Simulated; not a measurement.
InGaP2

Input

```
crystal:
  lattice:
    - [4.0424431, 0.0, 0.0]
    - [0.0, 4.0424431, 0.0]
    - [0.0, 0.0, 5.7663221]
  atoms:
    - { symbol: In, position: [0.0, 0.0, 0.0] }
    - { symbol: Ga, position: [0.5, 0.5, 0.5] }
    - { symbol: P, position: [0.0, 0.5, 0.729172] }
    - { symbol: P, position: [0.5, 0.0, 0.270828] }
basis:
  ecutwfc: 500
kpoints:
  mp_grid: { grid: [8, 8, 6] }
  band_path:
    path:
      - [[0.0, 0.0, 0.0], [0.0, 0.5, 0.0], [0.5, 0.5, 0.0], [0.0, 0.0, 0.0], [0.0, 0.0, 0.5], [0.0, 0.5, 0.5], [0.5, 0.5, 0.5], [0.0, 0.0, 0.5]]
      - [[0.0, 0.5, 0.0], [0.0, 0.5, 0.5]]
      - [[0.5, 0.5, 0.0], [0.5, 0.5, 0.5]]
    npoints: 14
hamiltonian:
  xc: r2scan
scf:
  occupations: { method: gaussian, width: 0.02 }
  n_extra_bands: 10
output:
  forces: true
  stress: true
  eigenvalues: true
  populations: true
  dos: { projected: true, de: 0.02, nscf_kmesh: { grid: [12, 12, 9] } }
  bader: true
  write_density: true
  write_potential: true
  elf: true
  volumetric_format: npy
```

Command:

```sh
dft run input.yaml --threads 1 --pin off --max-ram 3072MiB --backend cpu --events-out ev --progress --plain --runs-dir out
```

Below, planes, directions and counts refer to the conventional cell (a = 4.04 Å, b = 4.04 Å, c = 5.77 Å, α = 90.00°, β = 90.00°, γ = 90.00°).

Space group P-4m2; a structure generated by program, which may or may not match a known phase; computed pressure about −2 GPa in this cell.

Method: DFT r2SCAN, scalar-relativistic, plane waves, PAW.

> What will maps of the valence pseudo-density and electron localisation function show?

In–P (2.55 Å): ρ at the midpoint is about 0.45 e/Å³; the ELF peaks at about 0.90 in the valence shell of P, 0.9 Å from its nucleus, and is about 0.60 at the midpoint.
Bader's partition of the density gives In +0.95, Ga +0.92 and P −0.93 e.

> Metal or insulator at this level of theory?

It is gapped, with a Kohn–Sham gap of 1.2 eV on the k-point mesh, an upper bound to the gap of this method.

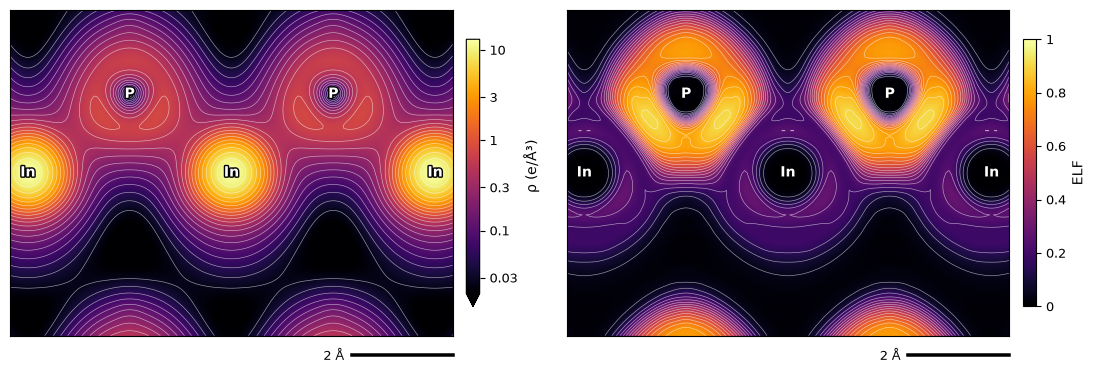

Computed valence pseudo-density and electron localisation function on the (010) plane of the conventional cell, in this order. 

Core electrons are frozen (PAW), and the valence fields are smoothed inside the atomic spheres.

Run time: the r2SCAN single point behind this (4 atoms in its input) needed 2.2 min of wall time on one thread of Arm Neoverse V2, with a peak memory of 0.65 GiB. The host was shared with other jobs. The program was a development build.
